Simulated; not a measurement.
**Band-structure calculation, with input and output: In₂O₃**

System: In₂O₃ (10 atoms in the cell).
Method: DFT, PBE, plane waves, PAW, no spin polarisation.

The structure was built on a prototype by a generator. The geometry comes from this level: r2SCAN (a point of a series of strains). It belongs to a series of runs on one base structure; here: uniaxial_z strain +3.0%. Figures and captions count atoms from 1; the log counts them from 0 in places.

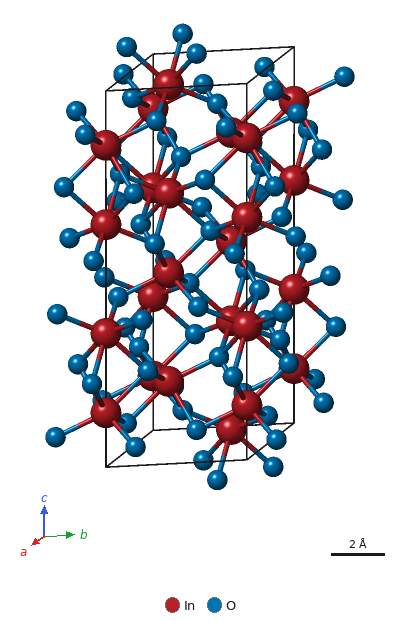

*The input geometry (ball-and-stick view of the cell 3 times as large as that of the calculation, set on its symmetry axes, seen slightly off an axis; bonded neighbours outside the cell are drawn too).*

Near neighbours in the crystal (not all of them lie inside the picture): In has 6 O at 2.15 to 2.28 Å; O has 4 In at 2.15 to 2.28 Å.

The input
```yaml
crystal:
  lattice:
    - [2.7538210395, 1.5899193185, 4.999970375]
    - [-2.7538210395, 1.5899193185, 4.999970375]
    - [0.0, -3.179838637, 4.999970375]
  atoms:
    - { symbol: In, position: [0.8554194697, 0.8554194697, 0.8554194697] }
    - { symbol: In, position: [0.3554194697, 0.3554194697, 0.3554194697] }
    - { symbol: In, position: [0.1445805303, 0.1445805303, 0.1445805303] }
    - { symbol: In, position: [0.6445805303, 0.6445805303, 0.6445805303] }
    - { symbol: O, position: [0.4526752557, 0.0473247443, 0.75] }
    - { symbol: O, position: [0.0473247443, 0.75, 0.4526752557] }
    - { symbol: O, position: [0.5473247443, 0.9526752557, 0.25] }
    - { symbol: O, position: [0.25, 0.5473247443, 0.9526752557] }
    - { symbol: O, position: [0.9526752557, 0.25, 0.5473247443] }
    - { symbol: O, position: [0.75, 0.4526752557, 0.0473247443] }
kpoints:
  mp_grid: { grid: [6, 6, 6] }
  band_path:
    path:
      - [0.0, 0.0, 0.0]
      - [0.5, 0.5, 0.5]
      - [0.7618181098, 0.2381818902, 0.5]
      - [0.5, -0.2381818902, 0.2381818902]
      - [0.5, 0.0, 0.0]
      - [0.3690909451, -0.3690909451, 0.0]
      - [0.6309090549, 0.0, 0.3690909451]
      - [0.5, 0.0, 0.5]
      - [0.0, 0.182292, -0.182292]
    npoints: 1
hamiltonian:
  xc: pbe
scf:
  occupations: { method: fermi_dirac, width: 0.02 }
  n_extra_bands: 6
output:
  forces: true
  stress: true
  eigenvalues: true
  write_density: true
  write_potential: true
  elf: true
  volumetric_format: npy
```

Run on 2 threads of AMD EPYC (Zen 3), 1656 GiB of memory available, shared host.

Launched with:
```bash
dft run input.yaml --threads 2 --pin off --max-ram 29491MiB --backend cpu --events-out ev --progress --plain --runs-dir out
```

What the program printed
```
scf.n_extra_bands = 6 over 44 filled bands (N_el = 88.0): the run solves 50 bands
Engine: dft, x86_64-unknown-linux-gnu
Pseudopotentials: kind: paw
Pseudopotential: In, paw, valence charge 13, recommended cutoff 420 eV (normal), In.paw
Pseudopotential: O, paw, valence charge 6, recommended cutoff 420 eV (normal), O.paw
Functional definition: PBE
  parameter kappa = 0.804
  parameter beta = 0.06672455060314922
  exchange = pbe_x(kappa = kappa, mu = beta*pi^2/3)
  correlation = pbe_c(beta = beta)
Crystal: 10 atoms, lattice volume = 131.350 Å³
Basis set: ecut = 420 eV, 2555 PW (Γ), exchange–correlation on 80×80×80 points (8 copies of the dense FFT grid, shifted against one another)
Bands: 50, of which v1, the nominal top of the filled ones, is band 44 counted from 1 (43 counted from 0)
Symmetry: 12 space group operations
Space group: R-3c (ITA 167), of the structure as read, at distance tolerance 5.1e-5 Å
k-points: 32 of 216
Non-local potential: In, projectors of the file, l = 0: 2, l = 1: 2, l = 2: 2, l = 3: 2
Non-local potential: O, projectors of the file, l = 0: 2, l = 1: 2, l = 2: 1
PAW form: soft (Blöchl's): semilocal exchange-correlation on the pseudo side does not see the compensation charge
PAW one-centre angular grid: In, 590 points (default); XC on 64 Gauss nodes
PAW one-centre angular grid: O, 110 points (default); XC on 64 Gauss nodes
Initial density: superposition of atomic densities (neutral atoms: chi_scale 0, normalization atom), corrected by the library's trained network
Initial wavefunctions: pseudopotential atomic-orbital guess
Functional: x = pbe(κ = 0.804, μ = 0.2195149727645171), c = pbe(β = 0.06672455060314922)
SCF iter   1: F=—  HF=-25796.418162 eV  |F-HF|=—  |Δ(HF+E_count)|=         —  Δρ=1.10e-3  dr2=8.44e-4  ethr=1.77e-3  ⟨swp⟩=7.2  Hψ=6013  notcnv=0
preconditioner: auto → Resta (q_TF=auto, 2.552 Å⁻¹)  ε∞=5.2  [insulator: Δε(μ)=1.037 eV  Ē_g=14.747 eV  σ=0.020 eV  W_gap=1.00  n_scr=34 (ndim 8)  ℏωp=30.4 eV  f_vac=0.029  D(μ)=0.00/eV (n_scr^D=0)  ε∞_Penn≈5.2]
SCF iter   2: F=—  HF=-25796.418462 eV  |F-HF|=—  |Δ(HF+E_count)|=   3.00e-4  Δρ=5.32e-4  dr2=1.36e-4  ethr=9.59e-7  ⟨swp⟩=2.7  Hψ=3548  notcnv=0  defer=45
SCF iter   3: F=—  HF=-25796.418759 eV  |F-HF|=—  |Δ(HF+E_count)|=   2.97e-4  Δρ=2.59e-4  dr2=4.61e-5  ethr=1.55e-7  ⟨swp⟩=2.3  Hψ=2387  notcnv=0  defer=45
SCF iter   4: F=—  HF=-25796.418870 eV  |F-HF|=—  |Δ(HF+E_count)|=   1.11e-4  Δρ=3.62e-5  dr2=2.41e-6  ethr=5.24e-8  ⟨swp⟩=2.3  Hψ=2950  notcnv=0  defer=45
SCF iter   5: F=—  HF=-25796.418872 eV  |F-HF|=—  |Δ(HF+E_count)|=   1.74e-6  Δρ=1.12e-5  dr2=1.73e-7  ethr=2.74e-9  ⟨swp⟩=3.0  Hψ=3000  notcnv=0  defer=45
SCF iter   6: F=-25796.418872 eV  HF=-25796.418872 eV  |F-HF|=2.60e-8  |Δ(HF+E_count)|=   1.80e-7  Δρ=3.24e-6  dr2=1.45e-8  ethr=1.14e-10  ⟨swp⟩=12.8  Hψ=11232  notcnv=0
SCF 1 converged in 6 iterations: F = -25796.418872 eV  dr2 = 1.45e-8
  greatest PAW one-centre occupation: 0.989 electrons in one spin orbital (limit 2), on the In atom at site 3 (counted from 0), in its partial waves of l = 2
```

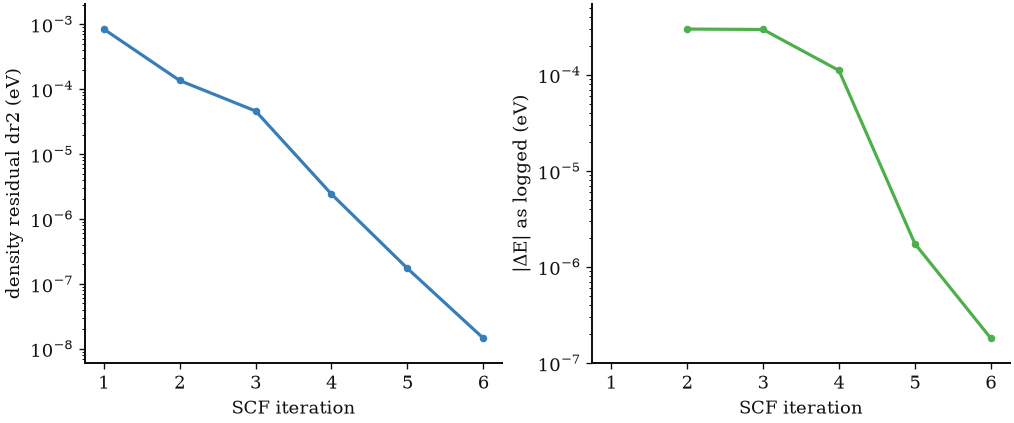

*Convergence of the self-consistent field: density residual dr2 and size of the energy change against the SCF iteration.*

The residual falls at every step.

```
NSCF: frozen V_eff on 9 k-points
SCF converged after 6 iterations
Free energy (F): -25796.418872 eV
Harris-Foulkes:  -25796.418872 eV  (|F-HF|=2.60e-8)
Internal energy: -25796.418872 eV  (E = F + TS)
E sigma→0 (E₀):  -25796.418872 eV
Fermi energy:    8.936029 eV
--- Per-component energies (eV) ---
  E_band       = -11.454037
  E_kinetic    = 2029.072581
  E_local      = -6032.133048  (includes V_loc(G=0)·N_el)
  E_nonlocal   = 1773.580847
  E_hartree    = 2317.872720
  E_xc         = -1296.742539
  E_vxc        = -954.499414  (∫ρ·V_xc dr)
  E_paw        = -17591.785347  (= ΣΔE_a)
  E_vpaw       = -1463.235163  (= ΣTr[D̂ρ^β])
  E_aug_tail   = 0.014482  (compensation charges beyond the density's cutoff)
  E_ewald      = -6996.298568
  E_smearing   = -0.000000  (= −TS)
  E_closure    = 0.000000  (closes the sum)
  Σ components = -25796.418872   (vs F -25796.418872, Δ=0.00e0)
--- Forces (eV/Å), atoms counted from 1 ---
  atom   1  In     0.00000000    -0.00000000     0.08980063
  atom   2  In    -0.00000000    -0.00000000     0.08980063
  atom   3  In    -0.00000000     0.00000000    -0.08980063
  atom   4  In     0.00000000    -0.00000000    -0.08980063
  atom   5  O     -0.00295610     0.00000000     0.00000000
  atom   6  O      0.00147805     0.00256006     0.00000000
  atom   7  O      0.00295610     0.00000000    -0.00000000
  atom   8  O     -0.00147805     0.00256006    -0.00000000
  atom   9  O     -0.00147805    -0.00256006     0.00000000
  atom  10  O      0.00147805    -0.00256006     0.00000000
  max |Σ_I F_I| component: 2.80e-17 eV/Å
--- Stress (GPa, compression-positive) ---
        3.105784      -0.000000      -0.000000
       -0.000000       3.105784       0.000000
       -0.000000       0.000000      -0.475087
  P = ⅓ Tr σ = 1.9122 GPa (19.122 kbar)
--- Band table (eV; the first three rows and the last of 32) ---
  k-point 0: bands = ["-9.0260", "-8.2181", "-8.2181", "-7.9958", "-7.9958", "-7.9660", "-3.9699", "-3.9699", "-3.8417", "-3.8417", "-3.8211", "-3.7020", "-3.6879", "-3.6879", "-3.6506", "-3.6506", "-3.5985", "-3.5985", "-3.5128", "-3.5031", "-3.5031", "-3.4756", "-3.2223", "-3.2223", "-2.5377", "-2.5377", "2.7501", "3.3157", "4.5126", "4.5126", "5.1810", "5.4721", "5.8997", "5.8997", "6.1144", "7.6240", "7.6240", "7.7999", "7.9806", "7.9806", "8.1356", "8.1356", "8.3574", "8.3574", "9.4314", "13.8572", "14.3063", "15.6272", "17.0744", "17.0744"]
  k-point 1: bands = ["-8.9544", "-8.2083", "-8.2054", "-8.0700", "-8.0132", "-7.9779", "-3.9535", "-3.9438", "-3.8539", "-3.8385", "-3.8051", "-3.7299", "-3.6824", "-3.6747", "-3.6639", "-3.6477", "-3.6080", "-3.5962", "-3.5173", "-3.4985", "-3.4851", "-3.4313", "-3.2479", "-3.2111", "-2.6463", "-2.5766", "2.8740", "3.2888", "4.1711", "4.8801", "5.0143", "5.7281", "5.9475", "6.2559", "6.5121", "6.8736", "7.5475", "7.5564", "7.8062", "7.8674", "8.0830", "8.1593", "8.2045", "8.3291", "10.3354", "14.1283", "14.1630", "15.3269", "16.2327", "16.9873"]
  k-point 2: bands = ["-8.7608", "-8.2538", "-8.1740", "-8.1670", "-8.0599", "-8.0319", "-3.9327", "-3.9015", "-3.8403", "-3.8170", "-3.7855", "-3.7530", "-3.7054", "-3.6911", "-3.6620", "-3.6535", "-3.5939", "-3.5798", "-3.5493", "-3.4886", "-3.4878", "-3.3475", "-3.2260", "-3.1710", "-2.8680", "-2.7105", "3.1798", "3.4649", "3.7236", "4.8759", "5.4645", "5.7811", "5.9720", "6.4142", "6.8347", "6.9258", "7.2276", "7.2314", "7.7159", "7.7408", "7.7462", "7.8364", "8.2346", "8.3615", "11.7390", "13.9586", "14.1250", "14.5538", "16.1247", "16.6899"]
  k-point 31: bands = ["-8.5280", "-8.5280", "-8.1106", "-8.1106", "-8.1106", "-8.1106", "-3.8666", "-3.8666", "-3.8666", "-3.8666", "-3.8643", "-3.8643", "-3.7075", "-3.7075", "-3.7075", "-3.7075", "-3.5098", "-3.5098", "-3.5098", "-3.5098", "-3.4051", "-3.4051", "-2.9593", "-2.9593", "-2.9593", "-2.9593", "3.5672", "3.5672", "4.7408", "4.7408", "5.5802", "5.5802", "5.5802", "5.5802", "6.4814", "6.4814", "7.3125", "7.3125", "7.3125", "7.3125", "8.2260", "8.2260", "8.2260", "8.2260", "12.5533", "12.5533", "15.2275", "15.2275", "16.6965", "16.6965"]
```

File rho_z.tsv
```
# z_ang	rho[e/angstrom^3]
# format = dft-planar-average/11
# lattice	2.753821040	1.589919318	4.999970375
# lattice	-2.753821040	1.589919318	4.999970375
# lattice	0.000000000	-3.179838637	4.999970375
# sites	10
# site	49	0.000000000	0.000000000	12.831216020
# site	49	0.000000000	-0.000000000	5.331260458
# site	49	0.000000000	-0.000000000	2.168695105
# site	49	0.000000000	-0.000000000	9.668650667
# site	8	1.116262767	-1.589919318	6.249962969
# site	8	-1.935041903	-0.171752254	6.249962969
# site	8	-1.116262767	1.589919318	8.749948156
# site	8	-0.818779136	-1.761671572	8.749948156
# site	8	1.935041903	0.171752254	8.749948156
# site	8	0.818779136	1.761671572	6.249962969
0.000000	6.304111e-1
0.148137	6.347847e-1
0.296273	6.481353e-1
0.444410	6.682352e-1
0.592546	6.874661e-1
0.740683	6.975281e-1
0.888819	6.962696e-1
1.036956	6.869064e-1
1.185092	6.738863e-1
1.333229	6.623789e-1
1.481365	6.577410e-1
1.629502	6.623789e-1
1.777638	6.738863e-1
1.925775	6.869064e-1
2.073911	6.962696e-1
2.222048	6.975281e-1
2.370184	6.874661e-1
2.518321	6.682352e-1
2.666457	6.481353e-1
2.814594	6.347847e-1
2.962730	6.304111e-1
3.110867	6.347847e-1
3.259003	6.481353e-1
3.407140	6.682352e-1
3.555276	6.874661e-1
3.703413	6.975281e-1
3.851549	6.962696e-1
3.999686	6.869064e-1
4.147822	6.738863e-1
4.295959	6.623789e-1
4.444095	6.577410e-1
4.592232	6.623789e-1
4.740368	6.738863e-1
4.888505	6.869064e-1
5.036641	6.962696e-1
5.184778	6.975281e-1
5.332914	6.874661e-1
5.481051	6.682352e-1
5.629187	6.481353e-1
5.777324	6.347847e-1
```

File v_z.tsv
```
# z_ang	v_es[eV]	v_tot[eV]
# format = dft-planar-average/11
# xc	pbe
# density_cutoff_ev	1680
# datasets	In=:simpson_from_first_knot:soft	O=:simpson_from_first_knot:soft
# lattice	2.753821040	1.589919318	4.999970375
# lattice	-2.753821040	1.589919318	4.999970375
# lattice	0.000000000	-3.179838637	4.999970375
# sites	10
# site	49	0.000000000	0.000000000	12.831216020
# site	49	0.000000000	-0.000000000	5.331260458
# site	49	0.000000000	-0.000000000	2.168695105
# site	49	0.000000000	-0.000000000	9.668650667
# site	8	1.116262767	-1.589919318	6.249962969
# site	8	-1.935041903	-0.171752254	6.249962969
# site	8	-1.116262767	1.589919318	8.749948156
# site	8	-0.818779136	-1.761671572	8.749948156
# site	8	1.935041903	0.171752254	8.749948156
# site	8	0.818779136	1.761671572	6.249962969
0.000000	4.475368e0	-6.447377e0
0.148137	4.587142e0	-6.340490e0
0.296273	4.886553e0	-6.051216e0
0.444410	5.321644e0	-5.620160e0
0.592546	5.667394e0	-5.269157e0
0.740683	5.649446e0	-5.283960e0
0.888819	5.413297e0	-5.521261e0
1.036956	5.142169e0	-5.791935e0
1.185092	4.805329e0	-6.143088e0
1.333229	4.444649e0	-6.542967e0
1.481365	4.285012e0	-6.726779e0
1.629502	4.444649e0	-6.542967e0
1.777638	4.805329e0	-6.143088e0
1.925775	5.142169e0	-5.791935e0
2.073911	5.413297e0	-5.521261e0
2.222048	5.649446e0	-5.283960e0
2.370184	5.667394e0	-5.269157e0
2.518321	5.321644e0	-5.620160e0
2.666457	4.886553e0	-6.051216e0
2.814594	4.587142e0	-6.340490e0
2.962730	4.475368e0	-6.447377e0
3.110867	4.587142e0	-6.340490e0
3.259003	4.886553e0	-6.051216e0
3.407140	5.321644e0	-5.620160e0
3.555276	5.667394e0	-5.269157e0
3.703413	5.649446e0	-5.283960e0
3.851549	5.413297e0	-5.521261e0
3.999686	5.142169e0	-5.791935e0
4.147822	4.805329e0	-6.143088e0
4.295959	4.444649e0	-6.542967e0
4.444095	4.285012e0	-6.726779e0
4.592232	4.444649e0	-6.542967e0
4.740368	4.805329e0	-6.143088e0
4.888505	5.142169e0	-5.791935e0
5.036641	5.413297e0	-5.521261e0
5.184778	5.649446e0	-5.283960e0
5.332914	5.667394e0	-5.269157e0
5.481051	5.321644e0	-5.620160e0
5.629187	4.886553e0	-6.051216e0
5.777324	4.587142e0	-6.340490e0
```

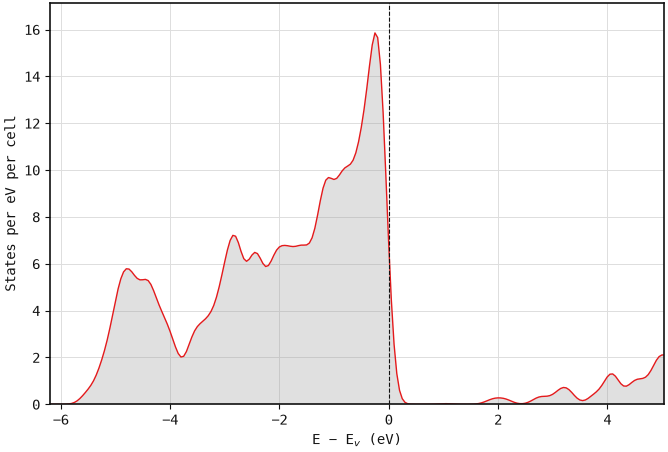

*Density of states (the curve is built from the levels of the k mesh with Gaussians 0.3 eV wide, which also blur the band edges), with energies from the valence-band top.*

There is a gap of 1.04 eV on the k-point mesh. Small ripples come from the finite k-point mesh.

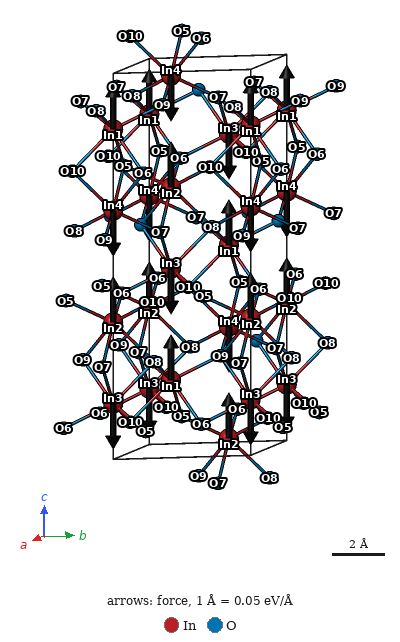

*Forces on the atoms as black arrows (ball-and-stick view of the cell 3 times as large as that of the calculation, set on its symmetry axes, seen slightly off an axis; bonded neighbours outside the cell are drawn too; atoms are numbered from 1 in the order of the input); the smallest are left out.*

The largest act on all 4 In atoms (0.09 eV/Å). The geometry is not a stationary point of this energy.

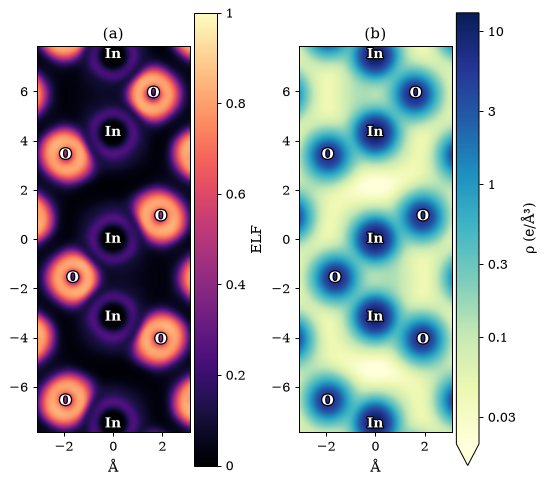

*(a) electron localisation function; (b) valence pseudo-density on the (100) plane of the conventional cell.*

Atoms in the plane: In and O. In–O (2.15 Å): the density is about 0.53 e/Å³ at the midpoint; the ELF is about 0.15 at the midpoint. In–O (2.28 Å): ρ at the midpoint is about 0.41 e/Å³; the ELF peaks at about 0.85 in the valence shell of O, 0.6 Å from its nucleus, and drops to about 0.15 between the two atoms. Away from the nuclei the density in this plane falls to 0.02 e/Å³ at its lowest. In a PAW calculation such maps are meaningful between the atoms, not at the nuclei.

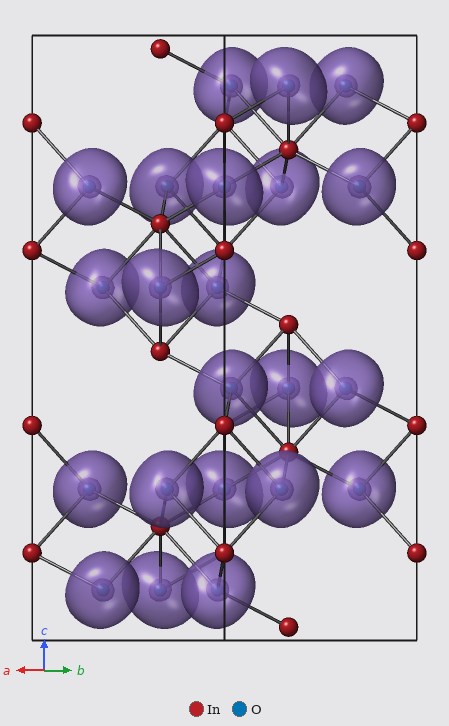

*Isosurface of the electron localisation function at 0.6 (purple), seen along [110]. Core shells and regions of very low density are left out. Sticks mark near contacts. The outline is the cell set on symmetry axes.*

Values along some short contacts: In–O (2.15 Å): the ELF is about 0.15 at the midpoint. In–O (2.28 Å): the ELF peaks at about 0.85 in the valence shell of O, 0.6 Å from its nucleus, and drops to about 0.15 between the two atoms.

Summary

- outcome: converged
- space group (tolerance 0.01 Å): R-3c (167)
- electrons treated: 88
- free energy: −25796.4189 eV
- Fermi energy: 8.936 eV
- gap on the k-point mesh: 1.04 eV
- pressure: 1.91 GPa
- largest force (length of the vector): 0.090 eV/Å
- wall time: 6.5 s (CPU time 13 s)
- peak memory: 0.52 GiB
